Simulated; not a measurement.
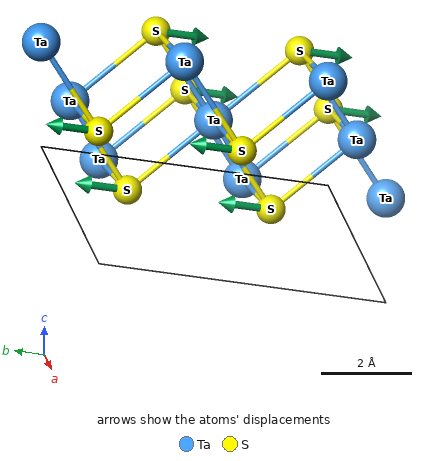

One vibrational mode of a free-standing layer of TaS2 (a generated structure) at the zone centre. The green arrows are the displacements of the atoms (eigenvector over the root of the mass), of arbitrary overall length and sign. The picture is a ball-and-stick view of the 2 × 2 repeat of the cell, outlined in the plane, without the vacuum, seen from a free direction.

Theory: DFT PBE, scalar-relativistic, plane waves, PAW. Settings: plane-wave cutoff 420 eV; k-point mesh 18 × 18 × 1; occupations fermi dirac; smearing width 0.15 eV; no spin polarisation.

The frequencies depend somewhat on the k-mesh and the smearing.

Question: Describe the mode and give its frequency.

Answer: This is the E_g mode (doubly degenerate; one member of the set is drawn) at 31.6 meV, optical level 2 of 4, counted from below, Raman-active by symmetry. The Ta atoms stay at rest; all motion is along b of the drawn cell; atoms of one kind move against one another, with no net shift of their sublattice.

Limits of the set-up: the cell has an odd number of electrons but was run without spin polarisation; an odd number of electrons was run without spin polarisation, which fails if the electron would localise.

The PBE phonon run behind this took 15 min on one thread of Intel Xeon 6975P-C (Granite Rapids), with a peak memory of 1.9 GiB. Command: `dft run input.yaml --threads 1 --pin off --max-ram 3072MiB --backend cpu --events-out ev --progress --plain --runs-dir out`. The host was shared, so the time is rough. The program was a development build.
